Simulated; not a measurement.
# Run report: Bi, geometry relaxation

System: Bi (1 atom in the cell).
Method: DFT, PBE, PAW with the program's default frozen-core files, scalar-relativistic, no spin polarisation.

Its volume is 0.45 times that of the source entry. It belongs to a series of runs on one base structure; here: shape and atoms relaxed at 0.45 of the volume. Figures and captions count atoms from 1; the log counts them from 0 in places.

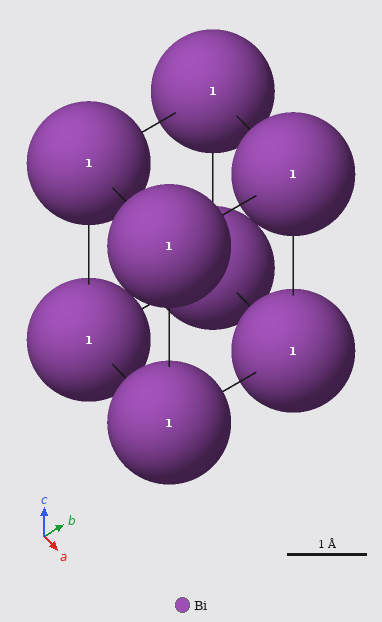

*The structure as given in the input (spheres-only view of the cell of the calculation, seen at an oblique angle; atoms are numbered from 1 in the order of the input). An atom can appear more than once, as a periodic image.*

Summary:

```json
{"quantity": "outcome", "value": "converged"}
{"quantity": "space group (tolerance 0.01 Å)", "value": "P6/mmm (191)"}
{"quantity": "electrons treated", "value": "15"}
{"quantity": "free energy", "value": "−12389.6816 eV"}
{"quantity": "Fermi energy", "value": "29.224 eV"}
{"quantity": "pressure", "value": "248.32 GPa"}
{"quantity": "final volume", "value": "15.20 Å³"}
{"quantity": "largest force (length of the vector) at the end", "value": "under 0.001 eV/Å"}
{"quantity": "final cell", "value": "a = 2.649 Å, b = 2.649 Å, c = 2.501 Å, α = 90.00°, β = 90.00°, γ = 120.00°"}
{"quantity": "hardware", "value": "1 thread of Arm Neoverse V1, 112 GiB of memory available, shared host"}
{"quantity": "wall time", "value": "10 s"}
{"quantity": "peak memory", "value": "0.31 GiB"}
```

Notes:

Spin–orbit coupling is left out, which matters for Bi. The cell is under a pressure of 248 GPa at this level, so it is not at its volume of zero pressure.

The input:
```yaml
crystal:
  lattice:
    - [2.6417576712, 0.0, 0.0]
    - [-1.3208788356, 2.2878292539, 0.0]
    - [0.0, 0.0, 2.5153585198]
  atoms:
    - { symbol: Bi, position: [0.0, 0.0, 0.0] }
kpoints:
  mp_grid: { grid: [14, 14, 13] }
scf:
  occupations: { method: fermi_dirac, width: 0.1 }
hamiltonian:
  xc: pbe
  pseudopotentials: { kind: paw }
output:
  forces: true
  stress: true
  write_density: true
  write_potential: true
  elf: true
  volumetric_format: npy
relax:
  f_tol: 0.005
  max_steps: 30
  cell: { stress_tol: 0.64, fix: [volume] }
```

Launch command:
```bash
dft run input.yaml --threads 1 --pin off --max-ram 2048MiB --backend cpu --events-out ev --progress --plain --runs-dir out
```

Log:
```
Engine: dft, aarch64-unknown-linux-gnu
Pseudopotentials: kind: paw
Pseudopotential: Bi, paw, valence charge 15, recommended cutoff 420 eV (normal), Bi.paw
Functional definition: PBE
  parameter kappa = 0.804
  parameter beta = 0.06672455060314922
  exchange = pbe_x(kappa = kappa, mu = beta*pi^2/3)
  correlation = pbe_c(beta = beta)
Crystal: 1 atoms, lattice volume = 15.203 Å³
Basis set: ecut = 420 eV, 315 PW (Γ), exchange–correlation on 36×36×36 points (8 copies of the dense FFT grid, shifted against one another)
Bands: 12, of which v1, the nominal top of the filled ones, is band 8 counted from 1 (7 counted from 0)
Symmetry: 24 space group operations
Space group: P6/mmm (ITA 191), of the structure as read, at distance tolerance 2.5e-5 Å
k-points: 168 of 2548
Non-local potential: Bi, projectors of the file, l = 0: 2, l = 1: 2, l = 2: 2, l = 3: 2
PAW form: soft (Blöchl's): semilocal exchange-correlation on the pseudo side does not see the compensation charge
PAW one-centre angular grid: Bi, 590 points (default); XC on 64 Gauss nodes
Initial density: superposition of atomic densities (neutral atoms: chi_scale 0, normalization atom), corrected by the library's trained network
Initial wavefunctions: pseudopotential atomic-orbital guess
Functional: x = pbe(κ = 0.804, μ = 0.2195149727645171), c = pbe(β = 0.06672455060314922)
SCF iter   1: F=—  HF=-12389.685626 eV  |F-HF|=—  |Δ(HF+E_count)|=         —  Δρ=1.00e-2  dr2=1.22e-2  ethr=1.77e-3  ⟨swp⟩=6.1  Hψ=13207  notcnv=0
preconditioner: auto → none  [metal: Δε(μ)=0.085 eV  Ē_g=28.632 eV  σ=0.100 eV  W_gap=0.21  n_scr=2 (ndim 8)  ℏωp=36.9 eV  f_vac=0.000  D(μ)=0.43/eV (n_scr^D=0)  sad-step TF]
SCF iter   2: F=—  HF=-12389.681871 eV  |F-HF|=—  |Δ(HF+E_count)|=   3.75e-3  Δρ=6.33e-3  dr2=5.31e-3  ethr=8.13e-5  ⟨swp⟩=1.2  Hψ=3399  notcnv=0  defer=1
SCF iter   3: F=—  HF=-12389.679463 eV  |F-HF|=—  |Δ(HF+E_count)|=   2.41e-3  Δρ=1.46e-3  dr2=1.75e-4  ethr=3.54e-5  ⟨swp⟩=2.3  Hψ=3818  notcnv=0  defer=1
SCF iter   4: F=—  HF=-12389.679469 eV  |F-HF|=—  |Δ(HF+E_count)|=   5.65e-6  Δρ=7.67e-4  dr2=6.94e-5  ethr=1.17e-6  ⟨swp⟩=2.0  Hψ=3224  notcnv=0  defer=1
SCF iter   5: F=—  HF=-12389.679436 eV  |F-HF|=—  |Δ(HF+E_count)|=   3.30e-5  Δρ=3.28e-4  dr2=1.20e-5  ethr=4.63e-7  ⟨swp⟩=2.1  Hψ=3243  notcnv=0  defer=1
SCF iter   6: F=—  HF=-12389.679429 eV  |F-HF|=—  |Δ(HF+E_count)|=   6.49e-6  Δρ=4.53e-5  dr2=2.52e-7  ethr=8.03e-8  ⟨swp⟩=2.1  Hψ=3113  notcnv=0  defer=1
SCF iter   7: F=-12389.679429 eV  HF=-12389.679429 eV  |F-HF|=1.69e-9  |Δ(HF+E_count)|=   1.35e-7  Δρ=3.97e-6  dr2=1.70e-9  ethr=6.67e-10  ⟨swp⟩=8.9  Hψ=12085  notcnv=0
SCF 1 converged in 7 iterations: F = -12389.679429 eV  dr2 = 1.70e-9
  Residual-converged pass: ⟨swp⟩=1.0  Hψ=2693  notcnv=0  max |occ|·‖R‖ = 6.8e-9 eV (tolerance 1.0e-8 eV)  dr2=1.70e-9  dr2_onsite=7.38e-10  max |Δocc| = 2.6e-9
  greatest PAW one-centre occupation: 0.990 electrons in one spin orbital (limit 2), on the Bi atom at site 0 (counted from 0), in its partial waves of l = 2
relax step   1: F+E_penalty+E_count = -12389.67942921 eV  Δ(F+E_penalty+E_count) = +0.000e0 eV  max|allowed force component| = 0.000e0 eV/Å  Δτ_max = 0.0000 Å  P = +248.605 GPa  Ω = 15.203 Å³  fix = [volume]  reactions: volume +248.605 GPa  (7 SCF iters, dr2 threshold 1.00e-7 eV, accepted)
Initial density: handed on by an earlier stage of this run
Initial wavefunctions: those handed on with the density
iter 1 solved again at ethr=3.00e-7 eV; its pass at ethr=3.10e-3 eV (dr2=4.50e-5 eV) is discarded
SCF iter   1: F=—  HF=-12389.676932 eV  |F-HF|=—  |Δ(HF+E_count)|=         —  Δρ=9.59e-4  dr2=4.46e-5  ethr=3.00e-7  ⟨swp⟩=3.1  Hψ=18267  notcnv=0
preconditioner: auto → none  [metal: Δε(μ)=0.039 eV  Ē_g=28.739 eV  σ=0.100 eV  W_gap=0.10  n_scr=2 (ndim 8)  ℏωp=36.9 eV  f_vac=0.000  D(μ)=0.46/eV (n_scr^D=0)]
SCF iter   2: F=—  HF=-12389.676926 eV  |F-HF|=—  |Δ(HF+E_count)|=   6.32e-6  Δρ=4.69e-4  dr2=1.03e-5  ethr=2.97e-7  ⟨swp⟩=1.0  Hψ=2016  notcnv=0
SCF iter   3: F=—  HF=-12389.676926 eV  |F-HF|=—  |Δ(HF+E_count)|=   2.70e-7  Δρ=4.39e-5  dr2=2.32e-7  ethr=6.87e-8  ⟨swp⟩=1.0  Hψ=2020  notcnv=0
SCF iter   4: F=-12389.676926 eV  HF=-12389.676926 eV  |F-HF|=5.26e-10  |Δ(HF+E_count)|=   1.16e-7  Δρ=4.87e-6  dr2=8.66e-10  ethr=6.67e-10  ⟨swp⟩=9.0  Hψ=12085  notcnv=0
SCF 2 converged in 4 iterations: F = -12389.676926 eV  dr2 = 8.66e-10
  Residual-converged pass: ⟨swp⟩=1.1  Hψ=2698  notcnv=0  max |occ|·‖R‖ = 7.1e-9 eV (tolerance 1.0e-8 eV)  dr2=8.66e-10  dr2_onsite=3.70e-10  max |Δocc| = 2.0e-9
relax step   2: F+E_penalty+E_count = -12389.67692577 eV  Δ(F+E_penalty+E_count) = +2.503e-3 eV  max|allowed force component| = 0.000e0 eV/Å  Δτ_max = 0.0000 Å  P = +248.081 GPa  Ω = 15.203 Å³  energy of the carried Pulay correction = -3.376e-5 eV  fix = [volume]  (4 SCF iters, rejected (line search))
iter 1 solved again at ethr=1.52e-7 eV; its pass at ethr=3.10e-3 eV (dr2=2.28e-5 eV) is discarded
SCF iter   1: F=—  HF=-12389.681583 eV  |F-HF|=—  |Δ(HF+E_count)|=         —  Δρ=5.89e-4  dr2=1.74e-5  ethr=1.52e-7  ⟨swp⟩=2.9  Hψ=17728  notcnv=0
preconditioner: auto → none  [metal: Δε(μ)=0.032 eV  Ē_g=28.744 eV  σ=0.100 eV  W_gap=0.08  n_scr=2 (ndim 8)  ℏωp=36.9 eV  f_vac=0.000  D(μ)=0.48/eV (n_scr^D=0)]
SCF iter   2: F=—  HF=-12389.681578 eV  |F-HF|=—  |Δ(HF+E_count)|=   5.08e-6  Δρ=2.87e-4  dr2=4.01e-6  ethr=1.16e-7  ⟨swp⟩=1.0  Hψ=2016  notcnv=0
SCF iter   3: F=—  HF=-12389.681570 eV  |F-HF|=—  |Δ(HF+E_count)|=   7.55e-6  Δρ=2.29e-5  dr2=6.11e-8  ethr=2.67e-8  ⟨swp⟩=1.0  Hψ=2016  notcnv=0
SCF iter   4: F=—  HF=-12389.681578 eV  |F-HF|=—  |Δ(HF+E_count)|=   8.33e-6  Δρ=3.03e-6  dr2=3.57e-10  ethr=1.09e-11  ⟨swp⟩=6.8  Hψ=12335  notcnv=0
SCF iter   5: F=-12389.681578 eV  HF=-12389.681578 eV  |F-HF|=2.36e-11  |Δ(HF+E_count)|=  2.55e-10  Δρ=8.24e-7  dr2=2.13e-11  ethr=2.38e-12  ⟨swp⟩=5.0  Hψ=10106  notcnv=0
SCF 3 converged in 5 iterations: F = -12389.681578 eV  dr2 = 2.13e-11
relax step   3: F+E_penalty+E_count = -12389.68157834 eV  Δ(F+E_penalty+E_count) = -2.149e-3 eV  max|allowed force component| = 0.000e0 eV/Å  Δτ_max = 0.0000 Å  P = +248.322 GPa  Ω = 15.203 Å³  energy of the carried Pulay correction = -1.388e-5 eV  fix = [volume]  reactions: volume +248.322 GPa  (5 SCF iters, accepted)
Initial wavefunctions: pseudopotential atomic-orbital guess (no wavefunctions were taken with the density)
iter 1 solved again at ethr=3.11e-7 eV; its pass at ethr=3.10e-3 eV (dr2=4.67e-5 eV) is discarded
SCF iter   1: F=—  HF=-12389.681579 eV  |F-HF|=—  |Δ(HF+E_count)|=         —  Δρ=1.38e-5  dr2=4.44e-9  ethr=3.11e-7  ⟨swp⟩=3.4  Hψ=19323  notcnv=0
eigensolver tolerance schedule: the retry pair's looser diagonalisation over-reported the residual by 10528.45 of it (diagonalisation noise at an unbounded share of the residual, at the tolerance the schedule requests for it); recorded, not acted on — ethr = c·dr2/N_el stays at c = 1.0e-1
preconditioner: auto → none  [metal: Δε(μ)=0.032 eV  Ē_g=28.743 eV  σ=0.100 eV  W_gap=0.08  n_scr=2 (ndim 8)  ℏωp=36.9 eV  f_vac=0.000  D(μ)=0.48/eV (n_scr^D=0)]
SCF iter   2: F=—  HF=-12389.681580 eV  |F-HF|=—  |Δ(HF+E_count)|=   4.59e-7  Δρ=6.84e-6  dr2=9.45e-10  ethr=1.09e-11  ⟨swp⟩=8.1  Hψ=15639  notcnv=0
SCF iter   3: F=-12389.681580 eV  HF=-12389.681580 eV  |F-HF|=1.09e-11  |Δ(HF+E_count)|=   2.19e-9  Δρ=5.28e-7  dr2=6.24e-12  ethr=6.30e-12  ⟨swp⟩=4.9  Hψ=10042  notcnv=0
SCF 4 converged in 3 iterations: F = -12389.681580 eV  dr2 = 6.24e-12
relax step   4: F+E_penalty+E_count = -12389.68157977 eV  Δ(F+E_penalty+E_count) = -1.433e-6 eV  max|allowed force component| = 0.000e0 eV/Å  Δτ_max = 0.0000 Å  P = +248.321 GPa  Ω = 15.203 Å³  fix = [volume]  reactions: volume +248.321 GPa  stress off target by 9.19e-2 GPa on what of the cell is left free  SCF on the basis re-selected at this cell (its energy is not comparable with the rows above)  (3 SCF iters)
```

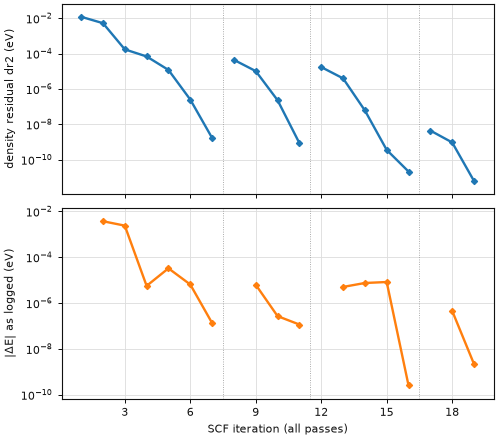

*Convergence of the self-consistent field: density residual dr2 and size of the energy change against the SCF iteration. The dotted lines part the SCF passes of the relaxation: geometry steps, rejected trials and re-solves on a re-selected basis.*

The passes take 7, 4, 5 and 3 iterations.

```
basis re-selected at this cell: Δ(F+E_penalty+E_count) = -1.433e-6 eV, ΔP = -0.001 GPa vs the last step (what re-selecting the basis moved, of the pressure what is left beyond the Pulay correction that the steps carried, after the strain that the cell walked since its last selection, with what the two solves' SCF thresholds leave and, on support functions, any second-order correction that the steps lacked; it is no measure of the basis error at this ecutwfc). This SCF's stress stands 9.19e-2 GPa from its target on what of the cell is left free (relax.cell.stress_tol is 6.40e-1 GPa) and its largest allowed force component is 0.00e0 eV/Å (relax.f_tol is 5.00e-3 eV/Å): within both
SCF converged after 3 iterations
Free energy (F): -12389.681580 eV
Harris-Foulkes:  -12389.681580 eV  (|F-HF|=1.09e-11)
Internal energy: -12389.666183 eV  (E = F + TS)
E sigma→0 (E₀):  -12389.673882 eV
Entropy (-TS):   -0.015397 eV (-15.397 meV/atom)
Fermi energy:    29.224087 eV
--- Per-component energies (eV) ---
  E_band       = 137.855268
  E_kinetic    = 327.135992
  E_local      = -860.105248  (includes V_loc(G=0)·N_el)
  E_nonlocal   = 563.701148
  E_hartree    = 273.952249
  E_xc         = -161.429870
  E_vxc        = -157.783465  (∫ρ·V_xc dr)
  E_paw        = -10662.387310  (= ΣΔE_a)
  E_vpaw       = -282.997250  (= ΣTr[D̂ρ^β])
  E_aug_tail   = -0.000426  (compensation charges beyond the density's cutoff)
  E_ewald      = -1870.532718
  E_smearing   = -0.015397  (= −TS)
  E_closure    = 0.000000  (closes the sum)
  Σ components = -12389.681580   (vs F -12389.681580, Δ=0.00e0)
--- Forces (eV/Å), atoms counted from 1 ---
  atom   1  Bi    -0.00000000    -0.00000000     0.00000000
  max |Σ_I F_I| component: 4.93e-32 eV/Å
--- Stress (GPa, compression-positive) ---
      248.275415       0.000000       0.000000
        0.000000     248.275415       0.000000
        0.000000       0.000000     248.413340
  P = ⅓ Tr σ = 248.3214 GPa (2483.214 kbar)
--- Band table (eV; the first three rows and the last of 168) ---
  k-point 0: bands = ["1.8017", "3.2712", "3.2712", "4.7085", "4.7085", "6.7395", "32.9333", "35.6806", "37.3367", "37.3367", "39.9304", "44.2348"]
  k-point 1: bands = ["1.9049", "3.2794", "3.2794", "4.6571", "4.6571", "6.9120", "31.4119", "35.7878", "37.6485", "37.6485", "41.5420", "44.0910"]
  k-point 2: bands = ["2.1812", "3.3021", "3.3021", "4.5168", "4.5168", "7.4480", "28.5392", "36.1013", "38.5577", "38.5577", "43.6957", "43.6957"]
  k-point 167: bands = ["2.9284", "3.1210", "3.6930", "4.1090", "5.2013", "22.3115", "24.4244", "24.8659", "26.8426", "30.9592", "31.7726", "48.3247"]
--- Relaxed structure (3 steps of the walk, 2 accepted, 1 SCFs on fresh bases) ---
  F+E_penalty+E_count = -12389.68157977 eV   max|allowed force component| = 0.000e0 eV/Å   (the final SCF, on the basis selected at the relaxed cell)
  cell:  # Å, volume = 15.2026 Å³
    - [2.6492229733822996, 0.0, 0.0]
    - [-1.3246114866911498, 2.294294395238417, 0.0]
    - [0.0, 0.0, 2.5012023281178646]
  atoms:
    - { symbol: Bi, position: [0.0, 0.0, 0.0] }
```

File rho_z.tsv:
```
# z_ang	rho[e/angstrom^3]
# format = dft-planar-average/11
# lattice	2.649222973	0.000000000	0.000000000
# lattice	-1.324611487	2.294294395	0.000000000
# lattice	0.000000000	0.000000000	2.501202328
# sites	1
# site	83	0.000000000	0.000000000	0.000000000
0.000000	1.956192e0
0.138956	1.875465e0
0.277911	1.654776e0
0.416867	1.341904e0
0.555823	9.990753e-1
0.694778	6.950764e-1
0.833734	4.875878e-1
0.972690	3.765401e-1
1.111645	3.205086e-1
1.250601	3.021185e-1
1.389557	3.205086e-1
1.528513	3.765401e-1
1.667468	4.875878e-1
1.806424	6.950764e-1
1.945380	9.990753e-1
2.084335	1.341904e0
2.223291	1.654776e0
2.362247	1.875465e0
```

File v_z.tsv:
```
# z_ang	v_es[eV]	v_tot[eV]
# format = dft-planar-average/11
# xc	pbe
# density_cutoff_ev	1680
# datasets	Bi=:simpson_from_first_knot:soft
# lattice	2.649222973	0.000000000	0.000000000
# lattice	-1.324611487	2.294294395	0.000000000
# lattice	0.000000000	0.000000000	2.501202328
# sites	1
# site	83	0.000000000	0.000000000	0.000000000
0.000000	-7.339944e0	-2.395454e1
0.138956	-6.292938e0	-2.274706e1
0.277911	-3.174211e0	-1.919069e1
0.416867	1.779892e0	-1.355054e1
0.555823	7.846650e0	-6.561660e0
0.694778	1.381347e1	5.361149e-1
0.833734	1.849488e1	6.367412e0
0.972690	2.152190e1	1.027776e1
1.111645	2.319148e1	1.237329e1
1.250601	2.372547e1	1.298208e1
1.389557	2.319148e1	1.237329e1
1.528513	2.152190e1	1.027776e1
1.667468	1.849488e1	6.367412e0
1.806424	1.381347e1	5.361149e-1
1.945380	7.846650e0	-6.561660e0
2.084335	1.779892e0	-1.355054e1
2.223291	-3.174211e0	-1.919069e1
2.362247	-6.292938e0	-2.274706e1
```

Trajectory as extended XYZ (Å, eV, eV/Å), 4 frames, from step=1 to step=4:
```
1
Lattice="2.6418 0.0000 0.0000 -1.3209 2.2878 0.0000 0.0000 0.0000 2.5154" Properties=species:S:1:pos:R:3:forces:R:3 step=1 energy=-12389.67943 pressure_GPa=248.60
Bi    0.0000    0.0000    0.0000    0.0000   0.0000   0.0000
1
Lattice="2.6600 0.0000 0.0000 -1.3300 2.3037 0.0000 0.0000 0.0000 2.4809" Properties=species:S:1:pos:R:3:forces:R:3 step=2 energy=-12389.67693 pressure_GPa=248.08 accepted=F
Bi    0.0000    0.0000    0.0000    0.0000   0.0000   0.0000
1
Lattice="2.6492 0.0000 0.0000 -1.3246 2.2943 0.0000 0.0000 0.0000 2.5012" Properties=species:S:1:pos:R:3:forces:R:3 step=3 energy=-12389.68158 pressure_GPa=248.32
Bi    0.0000    0.0000    0.0000    0.0000   0.0000   0.0000
1
Lattice="2.6492 0.0000 0.0000 -1.3246 2.2943 0.0000 0.0000 0.0000 2.5012" Properties=species:S:1:pos:R:3:forces:R:3 step=4 energy=-12389.68158 pressure_GPa=248.32
Bi    0.0000    0.0000    0.0000    0.0000   0.0000   0.0000
```

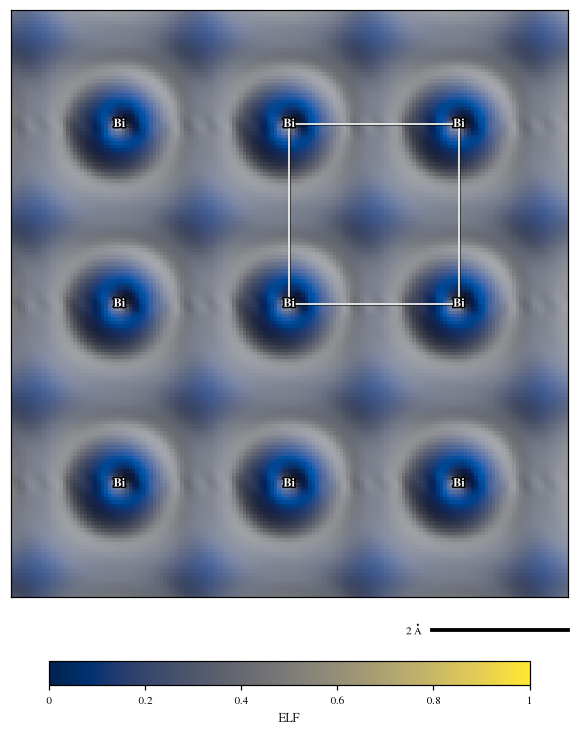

*Electron localisation function on the (11̄0) plane of the conventional cell.*

Bi–Bi (2.50 Å): the ELF is about 0.40 at the midpoint (nearly free electrons, as in a simple metal). Bi–Bi (2.65 Å): the ELF is about 0.35 at the midpoint (nearly free electrons, as in a simple metal). In a PAW calculation such maps are meaningful between the atoms, not at the nuclei.
